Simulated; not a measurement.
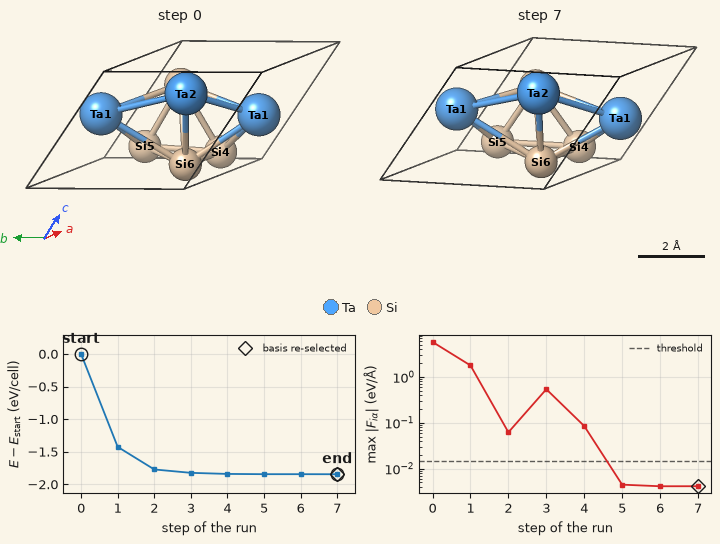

First and last geometry of a relaxation of solid TaSi$_{2}$ (built on the cubic Laves (C15)_227 type) (coarse preliminary run), with the history of the run. The picture is a ball-and-stick view of the cell of the calculation, reduced to other axes, seen from a free direction. Lengths and directions refer to the drawn axes.

Theory: DFT r2SCAN, scalar-relativistic, plane waves, PAW. Settings: plane-wave cutoff 500 eV; k-point mesh 6 × 6 × 6; occupations gaussian; smearing width 0.1 eV; no spin polarisation; cell and atoms relaxed; force threshold 0.015 eV/Å; at most 120 steps.

### Did the run converge, and what did it change?

It converged. The atom that moves furthest relative to the cell is a Si atom (0.25 Å along [−2 0 1]). Largest moves by element: Si 0.25 Å, Ta 0.20 Å. The drawn cell changes as follows: a 4.796 → 4.691 Å (−2.2 %), b 4.838 → 5.027 Å (+3.9 %), c 4.859 → 4.691 Å (−3.4 %), α 119.4° → 117.8°, β 90.2° → 90.0°, γ 119.4° → 117.8°; the volume changes by +2.6 %. Among the contacts that change: Si–Si 2.784 → 2.348 Å, Si–Ta 2.654 → 3.058 Å, Si–Si 2.015 → 2.344 Å, Ta–Ta 2.709 → 3.012 Å. Within 0.06 Å the space group is P1 at the start and I4_1/amd at the end; at a tighter tolerance it can be lower. After 6 accepted moves (7 points after the start) the energy has fallen by 1.844 eV per cell of the calculation. Largest force component: 5.8 eV/Å at the start, 0.0041 eV/Å at the end. Pressure: 13.26 GPa at the start and 0.03 GPa at the end. At 1 point the geometry stayed and the basis and grid were re-selected for the new cell (energy shift of 0.7 meV per cell of the calculation at most each time). Cost: 2.3 min on 1 thread of AMD EPYC 9R45 96-Core Processor (Zen 5) (shared host), peak memory 0.77 GiB.
